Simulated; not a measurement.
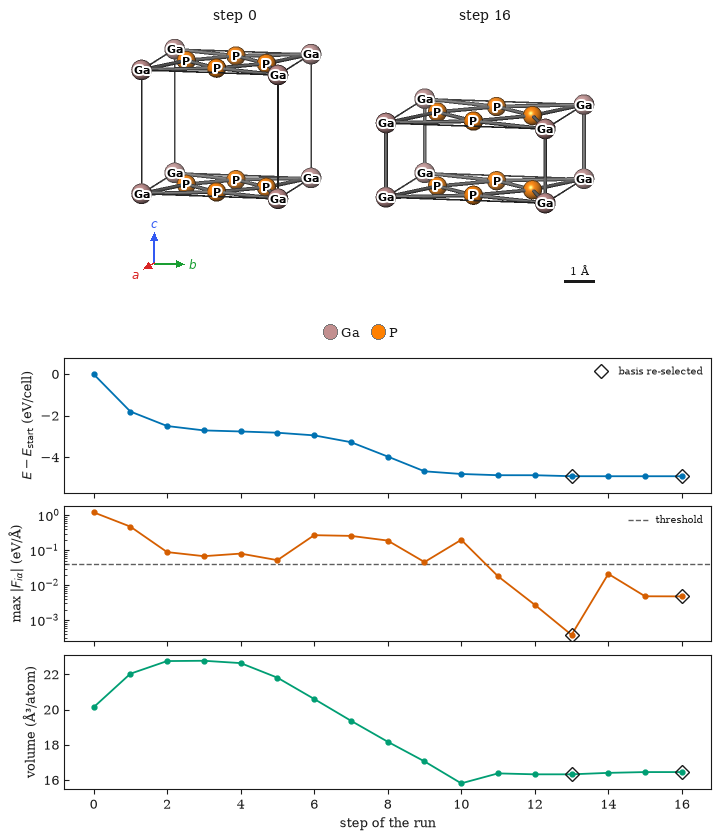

First and last geometry of a relaxation of crystalline GaP4 (a generated structure, set up in P4/mmm) (coarse preliminary run), with the history of the run. Style: ball-and-stick. Shown: the cell of the calculation, slightly off an axis.

Computed with an electronic-structure code, DFT PBE, scalar-relativistic, plane waves, PAW.

Input
```yaml
crystal:
  lattice:
    - [4.83206109, 0.0, 0.0]
    - [0.0, 4.83206109, 0.0]
    - [0.0, 0.0, 4.31125883]
  atoms:
    - { symbol: Ga, position: [0.0, 0.0, 0.0] }
    - { symbol: P, position: [0.79355096, 0.5, 0.0] }
    - { symbol: P, position: [0.20644904, 0.5, 0.0] }
    - { symbol: P, position: [0.5, 0.79355096, 0.0] }
    - { symbol: P, position: [0.5, 0.20644904, 0.0] }
basis:
  ecutwfc: 420
kpoints:
  mp_grid: { grid: [4, 4, 4] }
hamiltonian:
  xc: pbe
scf:
  occupations: { method: gaussian, width: 0.1 }
  lower_state_search: "off"
output:
  forces: true
  stress: true
  eigenvalues: true
relax:
  adjacent_minimum: "off"
  f_tol: 0.04
  max_steps: 70
  cell: { stress_tol: 0.4 }
```

Command:
```bash
dft run input.yaml --threads 1 --pin off --max-ram 2560MiB --backend cpu --events-out ev --progress --plain --runs-dir out
```

Read the history and describe the run.

Answer. It converged. After 14 accepted moves (16 points after the start) the energy has fallen by 4.907 eV per cell of the calculation. Largest force component: 1.2 eV/Å at the start, 0.0048 eV/Å at the end. Pressure: 27.04 GPa at the start and 0.02 GPa at the end. The SCF was repeated twice at an unchanged geometry on a basis and grid sized afresh for the cell, which shifted the energy by 46.5 meV per cell of the calculation at most. The largest moves relative to the cell, 0.027 Å, are those of P2, P3, P4 and P5. P2 goes along +a. Ga stays in place. The volume changes by −18.3 %, with a = b 4.832 → 5.643 Å (+16.8 %), c 4.311 → 2.583 Å (−40.1 %). Some distances before and after: P2–P2 4.311 → 2.583 Å, Ga1–Ga1 4.311 → 2.583 Å, P2–P3 2.837 → 3.367 Å, Ga1–P2 2.614 → 3.043 Å. The space group stays P4/mmm (No. 123). The run took 2 min on 1 thread of Intel(R) Xeon(R) Processor @ 2.50GHz (Skylake/Cascade Lake), on a shared host, peak memory 0.4 GiB.

| step | E − E(0), meV/atom | largest force component, eV/Å | pressure, GPa | volume, Å³/atom | note |
| --- | --- | --- | --- | --- | --- |
| 0 | 0.00 | 1.2133 | 27.04 | 20.133 |  |
| 1 | -359.58 | 0.4735 | 11.49 | 22.040 |  |
| 2 | -498.97 | 0.0884 | 4.72 | 22.760 |  |
| 3 | -541.10 | 0.0676 | 1.62 | 22.777 |  |
| 4 | -551.29 | 0.0801 | -0.22 | 22.644 |  |
| 5 | -563.35 | 0.0520 | -1.67 | 21.817 |  |
| 6 | -588.81 | 0.2693 | -2.08 | 20.607 |  |
| 7 | -654.18 | 0.2571 | -3.15 | 19.370 |  |
| 8 | -792.32 | 0.1889 | -3.91 | 18.178 |  |
| 9 | -934.07 | 0.0459 | -2.85 | 17.060 |  |
| 10 | -959.74 | 0.1982 | 2.58 | 15.814 |  |
| 11 | -971.58 | 0.0180 | -0.33 | 16.379 |  |
| 12 | -971.75 | 0.0027 | -0.04 | 16.326 |  |
| 13 | -981.05 | 0.0004 | 0.71 | 16.326 | same geometry, new basis |
| 14 | -981.35 | 0.0211 | 0.26 | 16.409 |  |
| 15 | -981.42 | 0.0048 | 0.02 | 16.454 |  |
| 16 | -981.44 | 0.0048 | 0.02 | 16.454 | same geometry, new basis |

Limits of the set-up: without a dispersion correction the spacing of layers or molecules that only dispersion holds together is unreliable.
